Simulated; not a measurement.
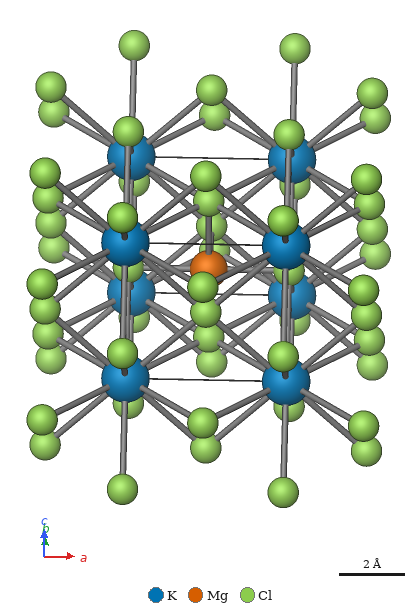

The starting point is solid KMgCl$_{3}$ (built on the cubic perovskite type) at its r2SCAN-relaxed geometry. The picture is a ball-and-stick view of the cell of the calculation, seen from a free direction.

All numbers below come from DFT, PBE, plane waves, PAW. Set-up: plane-wave cutoff 420 eV; k-point mesh 6 × 6 × 6; occupations fermi dirac; smearing width 0.02 eV; no spin polarisation.

Now this is done to it. The cell is strained by +1.5 % along [1 1 0], −1.5 % along [1 −1 0], none along the third axis (volume 0.0 %). The atoms were relaxed with r2SCAN under that strain, and this is a single point on that geometry.

Input
```yaml
crystal:
  lattice:
    - [4.9657723097, 0.0744865846, 0.0]
    - [0.0744865846, 4.9657723097, 0.0]
    - [0.0, 0.0, 4.9657723097]
  atoms:
    - { symbol: K, position: [0.0, 0.0, 0.0] }
    - { symbol: Mg, position: [0.5, 0.5, 0.5] }
    - { symbol: Cl, position: [0.5, 0.5, 0.0] }
    - { symbol: Cl, position: [0.5, 0.0, 0.5] }
    - { symbol: Cl, position: [0.0, 0.5, 0.5] }
kpoints:
  mp_grid: { grid: [6, 6, 6] }
  band_path:
    path: [[0.0, 0.0, 0.0], [0.0, 0.5, 0.0], [0.5, 0.5, 0.0], [0.5, 0.5, 0.5]]
    npoints: 1
hamiltonian:
  xc: pbe
scf:
  occupations: { method: fermi_dirac, width: 0.02 }
  n_extra_bands: 5
output:
  forces: true
  stress: true
  eigenvalues: true
```

Launched with:
```bash
dft run input.yaml --threads 2 --pin off --max-ram 2211MiB --backend cpu --events-out ev --progress --plain --runs-dir out
```

What does the calculation give for the changed structure?

Answer. The energy rises by 1.3 meV per atom. The pressure goes from 1.2 to 1.2 GPa. The principal stresses (compression positive) are 1.8 GPa along [1 −1 0], 1.2 GPa along c, 0.6 GPa along [1 1 0]. All forces vanish by symmetry. The band gap: 4.41 eV before, 4.39 eV after. Among the bonded contacts that change: Cl–K 3.511 → 3.459 to 3.564 Å. The space group (tolerance 0.01 Å) goes from Pm-3m (No. 221) to Cmmm (No. 65).

The changed structure in the same view:

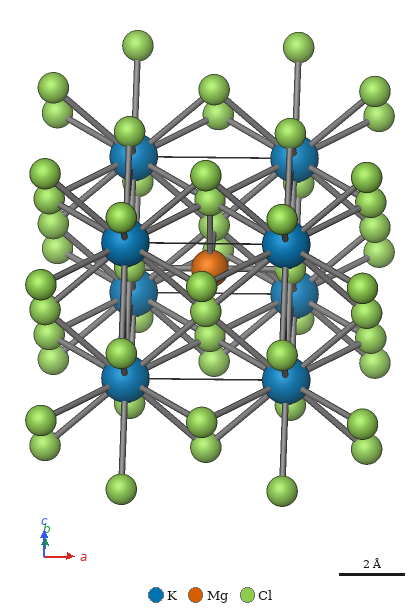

Time and hardware: of two timed runs behind this (PBE single point; inputs of 5 atoms), the shorter took 1.9 s of wall time and the longer 4.2 s, on 2 threads of Arm Neoverse V2. The hosts were shared, and the program was a development build.
